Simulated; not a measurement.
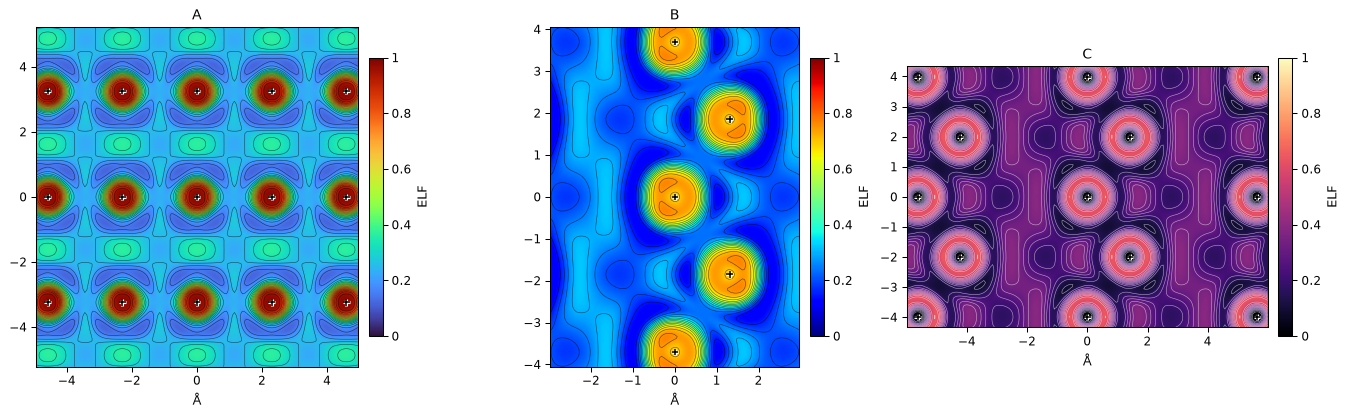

The electron localisation function of 3 systems, each on a plane through atoms (crosses mark nuclei in the plane).

Level of theory: DFT, r2SCAN, plane waves (500 eV) with PAW, scalar-relativistic.

System 1: V, the (110) plane of the conventional cell. Space group Fd-3m; set up as V, diamond; a generated structure, not necessarily the stable one; a base cell at its own volume; computed without spin polarisation.

```
V
1.0
     5.23657    0.00000    0.00000
     0.00000    5.23657    0.00000
     0.00000    0.00000    5.23657
V
8
Direct
  0.75000 0.25000 0.25000
  0.25000 0.75000 0.25000
  0.25000 0.25000 0.75000
  0.75000 0.75000 0.75000
  0.50000 0.00000 0.00000
  0.00000 0.50000 0.00000
  0.00000 0.00000 0.50000
  0.50000 0.50000 0.50000
```

System 2: Co, the (110) plane of the conventional cell. Space group Pm-3m; set up as Co, simple cubic; a generated structure, not necessarily the stable one; changed on purpose from its base cell (volume × 0.96); computed pressure about 7 GPa in this cell; spin-polarised.

```
Co
1.0
     2.29554    0.00000    0.00000
     0.00000    2.29554    0.00000
     0.00000    0.00000    2.29554
Co
1
Cartesian
  0.0000 0.0000 0.0000
```

System 3: Ti, the (011) plane of the conventional cell. Space group Fd-3m; set up as Ti, diamond; a generated structure, not necessarily the stable one; changed on purpose from its base cell (volume × 1.04); computed without spin polarisation.

```
Ti
1.0
     5.64091    0.00000    0.00000
     0.00000    5.64091    0.00000
     0.00000    0.00000    5.64091
Ti
8
Direct
  0.75000 0.25000 0.25000
  0.25000 0.75000 0.25000
  0.25000 0.25000 0.75000
  0.75000 0.75000 0.75000
  0.50000 0.00000 0.00000
  0.00000 0.50000 0.00000
  0.00000 0.00000 0.50000
  0.50000 0.50000 0.50000
```

Which map belongs to which system?

Answer. Panel A is system 2, Co: the plane holds Co. Co–Co (2.30 Å): the ELF is about 0.25 at the midpoint; no shared electron pair shows on this line. Panel B is system 1, V: the plane holds V. V–V (2.27 Å): the ELF is about 0.25 at the midpoint; no shared electron pair shows on this line. Panel C is system 3, Ti: the plane holds Ti. Ti–Ti (2.44 Å): the ELF is about 0.10 at the midpoint (no shared electron pair shows on this line).

Run times: 3 timed runs behind this (r2SCAN equation of state) took 12 to 22 s of wall time each, on one thread of Intel Xeon Platinum 8259CL (Skylake/Cascade Lake). Launch command: `dft run input.yaml --threads 1 --pin off --max-ram 3584MiB --backend cpu --events-out ev --progress --plain --runs-dir out`. The hosts were shared, so the times are rough. The program was a development build.
